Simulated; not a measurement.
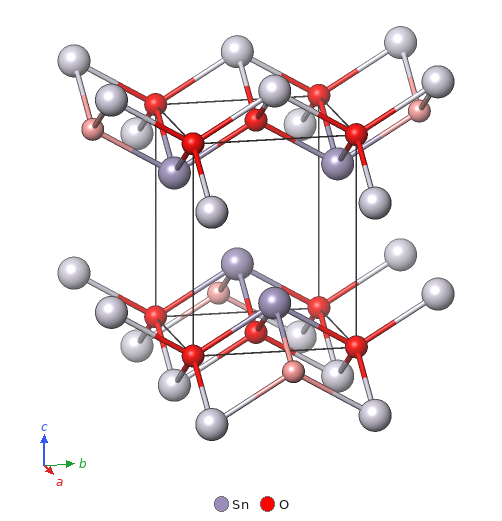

View slightly off an axis, drawn as a ball-and-stick model. The frame is the simulation cell; atoms at its boundary are shown with their periodic copies. Periodic images bonded to atoms of the box are shown as well, in fainter colours.

```
CELL_PARAMETERS angstrom
3.85273 0.00000 0.00000
0.00000 3.88336 0.00000
0.00000 0.00000 5.06928
ATOMIC_POSITIONS crystal
Sn 0.50000 0.00000 0.77134
Sn 0.00000 0.50000 0.22866
O 0.00000 0.00000 0.00149
O 0.50000 0.50000 0.99851
```

The numbers come from DFT r2SCAN, scalar-relativistic, plane waves, PAW, using an energy cutoff of 500 eV, k-grid 10×10×8, Gaussian smearing of 0.02 eV, no spin polarisation.

> How are the electrons shared out in a Bader analysis?

Sn +1.33 e; O -1.33 e.

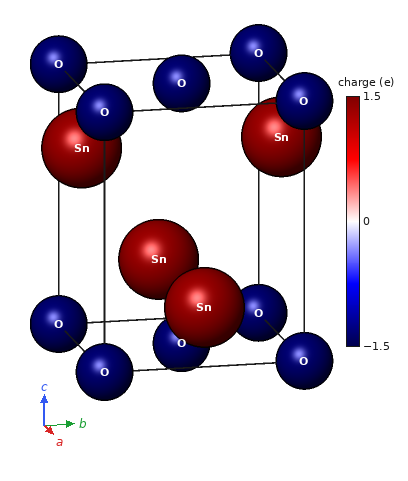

The atoms coloured by those charges.

The structure comes from a structure based on an entry of the Crystallography Open Database. Earlier steps of the study may have refined or changed the cell and positions. It was run through an electronic-structure code as a DFT input.

Time and hardware: the r2SCAN single point behind this (4 atoms in its input) took 76 s (wall time) on one thread of Intel Xeon 6975P-C (Granite Rapids), with a peak memory of 1.1 GiB. The host was shared with other jobs. The program was a development build.
